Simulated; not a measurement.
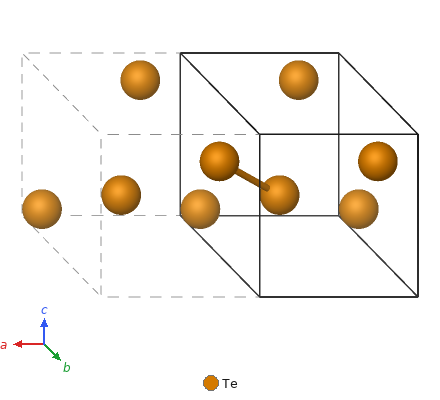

Te (P3_121, No. 152): the geometry given to an electronic-structure calculation, possibly off equilibrium.

```
CELL_PARAMETERS angstrom
4.62797 0.00000 0.00000
-2.31399 4.00794 0.00000
0.00000 0.00000 5.90184
ATOMIC_POSITIONS crystal
Te 0.25309 0.00000 0.83333
Te 0.00000 0.25309 0.16667
Te 0.74691 0.74691 0.50000
```

### What will a HAADF-like image along [121] show? Simulation: incoherent imaging, intensity Z^1.7 per atom, probe width 0.72 Å, thin sample. The display is stretched by a gamma of 0.8; percentages refer to the linear signal. Shot noise was added.

The columns repeat on a centred rectangular net of 4.63 × 4.75 Å (plane group cm). All columns are alike (Te). The shortest distance between visible columns is 1.50 Å in projection. Along the beam the structure repeats every 9.95 Å (by the cell; the image doesn't show it).

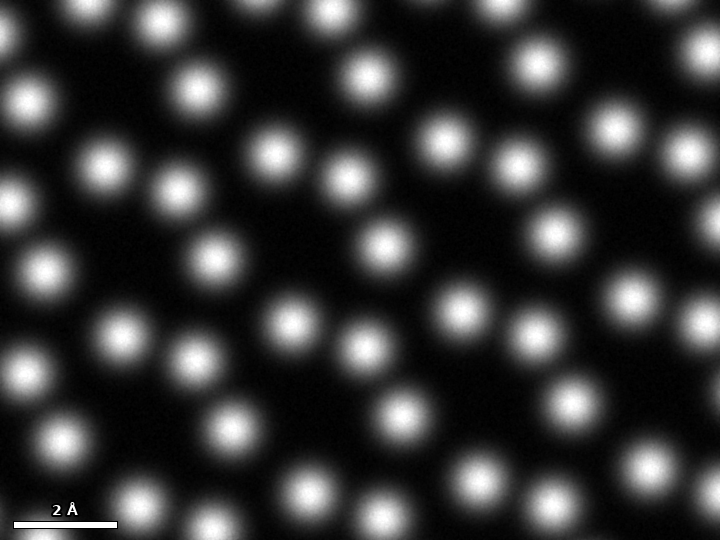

The simulated image.

Timing: a run of the r2SCAN single point behind this (3 atoms in its input) took 34 s of wall time on 8 threads (processor not recorded). The program was a development build.
